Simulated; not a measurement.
Input file:

```
crystal:
  lattice:
    - [-2.035123379, 2.035123379, 8.5014169793]
    - [2.035123379, -2.035123379, 8.5014169793]
    - [2.035123379, 2.035123379, -8.5014169793]
  atoms:
    - { symbol: "N", position: [0.0, 0.0, 0.0] }
    - { symbol: In, position: [0.5606159231, 0.0606159231, 0.5] }
    - { symbol: As, position: [0.6554781942, 0.6554781942, 0.0] }
    - { symbol: In, position: [0.25, 0.75, 0.5] }
    - { symbol: As, position: [0.3445218058, 0.3445218058, 0.0] }
    - { symbol: In, position: [0.9393840769, 0.4393840769, 0.5] }
kpoints:
  mp_grid: { grid: [8, 8, 8] }
  band_path:
    path:
      - [0.0, 0.0, 0.0]
      - [0.0, 0.0, 0.5]
      - [0.25, 0.25, 0.25]
      - [0.0, 0.5, 0.0]
      - [0.5, 0.5, -0.5]
      - [0.2643264589, 0.7356735411, -0.2643264589]
      - [-0.2643264589, 0.2643264589, 0.2643264589]
      - [-0.0286529179, 0.0286529179, 0.5]
      - [0.5, 0.5, -0.0286529179]
      - [0.1, 0.1, -0.1]
    npoints: 1
hamiltonian:
  xc: r2scan
scf:
  occupations: { method: fermi_dirac, width: 0.02 }
  n_extra_bands: 5
output:
  forces: true
  stress: true
  eigenvalues: true
  write_density: true
  write_potential: true
  elf: true
  volumetric_format: npy
```

Run with:

```sh
dft run input.yaml --threads 4 --pin off --max-ram 6451MiB --backend cpu --events-out ev --progress --plain --runs-dir out
```

Below, planes, directions and counts refer to the conventional cell (a = 4.07 Å, b = 4.07 Å, c = 17.00 Å, α = 90.00°, β = 90.00°, γ = 90.00°).

Space group I-4m2; started from the ordered alloy on zincblende lattice prototype, which need not be the ambient phase.

The calculation used DFT, r2SCAN, plane waves, PAW.

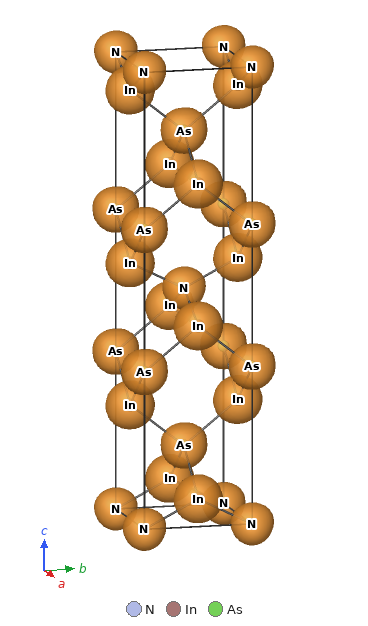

In3As2N. Isosurface of the valence charge density (pseudo) at 0.8 e/Å³ (orange), seen slightly off an axis. Sticks mark near contacts.

In a PAW calculation such maps are meaningful between the atoms, not at the nuclei.

> What does this surface tell about the bonding?

At this value the density breaks into separate islands; it holds about 70 % of the electrons treated as valence (semicore included). It bridges none of the near contacts. It is pinched off along the sampled In–N (2.28 Å) and In–As (2.59 Å) contacts. On the grid the lowest density along these lines, outside the cores, is 0.46 e/Å³ (In–N, 2.28 Å) and 0.43 e/Å³ (In–As, 2.59 Å).

The r2SCAN single point behind this (6 atoms in its input) needed 24 s (wall time) on 4 threads of Arm Neoverse V2, with a peak memory of 0.96 GiB. The host was shared with other jobs. The program was a development build.
